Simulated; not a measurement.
The calculation's input:

```
crystal:
  lattice:
    - [2.4314594791, 0.0, 0.0]
    - [0.0, 2.4314594791, 0.0]
    - [0.0, 0.0, 2.4314594791]
  atoms:
    - { symbol: Rh, position: [0.0, 0.0, 0.0] }
hamiltonian:
  xc: pbe
  pseudopotentials:
    kind: paw
    paw:
      Rh: "pseudopotentials/Rh.paw"
basis:
  ecutwfc: 420
  fft_grid_basis: typed
kpoints:
  mp_grid: { grid: [14, 14, 14], shift: [0, 0, 0] }
magnetization:
  spin_polarized: false
scf:
  occupations: { method: fermi_dirac, width: 0.1 }
  lower_state_search: "off"
output:
  stress: true
  write_density: true
  write_potential: true
  elf: true
  volumetric_format: npy
```

Run with:

```sh
dft run input.yaml --threads 1 --pin off --max-ram 3584MiB --backend cpu --events-out ev --progress --plain --runs-dir out
```

Below, planes, directions and counts refer to the conventional cell (a = 2.43 Å, b = 2.43 Å, c = 2.43 Å, α = 90.00°, β = 90.00°, γ = 90.00°).

Space group Pm-3m; set up as Rh, simple cubic; a generated structure, not necessarily the stable one; changed on purpose from its base cell (volume × 0.88); computed pressure about 32 GPa in this cell; computed without spin polarisation.

Theory: DFT, PBE, plane waves (420 eV) with PAW, scalar-relativistic.

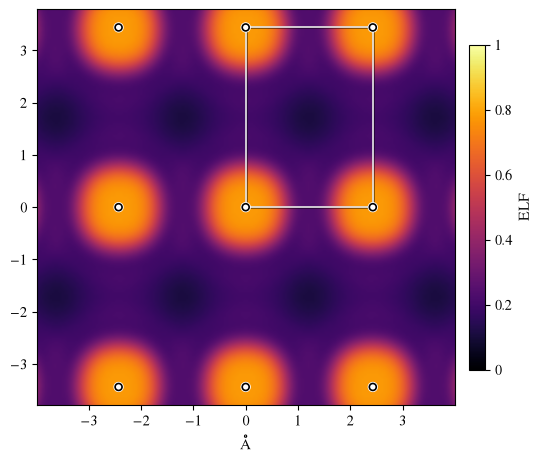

Rh. Electron localisation function on the (011) plane of the conventional cell. Circles mark the nuclei in the plane (Rh).

Core electrons are frozen (PAW), and the valence fields are smoothed inside the atomic spheres.

Interpret the plot.

Answer. The section cuts through Rh sites. Rh–Rh (2.43 Å): the ELF is about 0.25 at the midpoint; no localised pair shows between them. The features right at Rh lie inside the PAW spheres, where the map follows smoothed inner orbitals and isn't to be read closely.

The PBE equation of state behind this took 3.2 s of wall time on one thread of Intel Xeon Platinum 8259CL (Skylake/Cascade Lake). The host was shared, so the time is rough. The program was a development build.
